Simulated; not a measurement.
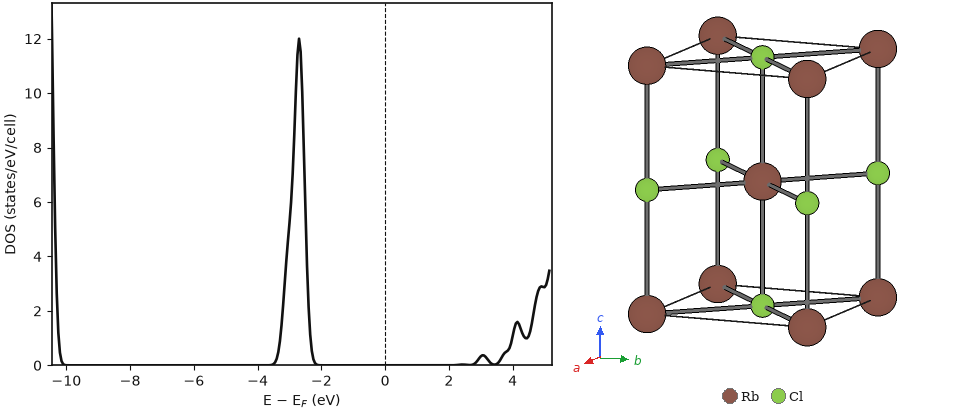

Density of states, beside the structure. Energies are counted from the Fermi level. The curve is built from the levels of the k mesh with Gaussians 0.3 eV wide, which also blur the band edges.

System: RbCl, space group I4/mmm, 2 atoms in the cell, rocksalt type, uniaxial (z) strain +2.1%.

```yaml
crystal:
  lattice:
    - [0.00000, 3.30581, 3.37689]
    - [3.30581, 0.00000, 3.37689]
    - [3.30581, 3.30581, 0.00000]
  atoms:
    - { symbol: Rb, position: [0.00000, 0.00000, 0.00000] }
    - { symbol: Cl, position: [0.50000, 0.50000, 0.50000] }
```

Level of theory: DFT, PBE, plane waves, PAW, no spin polarisation, 6×6×6 k mesh, 420 eV cutoff.

Question: Metal or insulator, going by the density of states?

Answer: There is a gap; over the k points computed it is 4.88 eV (direct among those points).

Question: How wide is the upper valence band?

Answer: The upper group of valence states starts about 0.8 eV under the valence-band top (which lies at −2.5 eV on this axis), with a gap beneath it; it holds about 6 electrons a cell.

Question: Where is the tallest peak of the filled states in the window?

Answer: Within the window shown, the tallest peak of the filled states lies 0.2 eV under the valence-band top, at about 12 states per eV and cell.

The PBE single point behind this (2 atoms in its input) needed 0.67 s of wall time on 4 threads (processor not recorded). Launch command: `dft run input.yaml --threads 4 --pin off --max-ram 3686MiB --backend cpu --events-out ev --progress --plain --runs-dir out`. The program was a development build.
